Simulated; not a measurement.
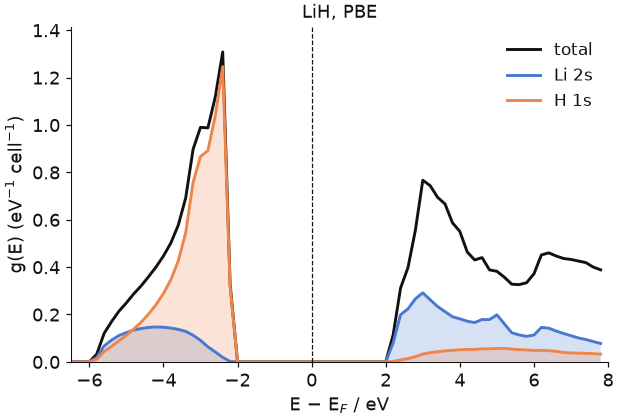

Describe the figure.

Density of states of LiH, space group F-43m (No. 216), 2 atoms in the cell. Level of theory: DFT, PBE, PAW with the program's default frozen-core files, scalar-relativistic, no spin polarisation, 13×13×13 k mesh, 420 eV cutoff. Energies are counted from the Fermi level. The partial curves are projected on Löwdin-orthogonalised atomic shells; they sum to less than the total at higher energies, where shells without a projector contribute.

There is a gap; over the k points computed it is 4.20 eV. By projected weight, the top eV of the valence band is H 1s almost alone. The upper group of valence states starts about 3.7 eV under the valence-band top (which lies at −2.1 eV on this axis), with a gap beneath it; it holds about 2 electrons a cell. The tallest peak in the window is at −2.4 eV; by projected weight it is H 1s almost alone.

Timing: the run behind this (2 atoms in its input) needed 7.2 s on one thread of Intel Xeon 6975P-C (Granite Rapids). The host was shared, so the time is rough. The program was a development build.
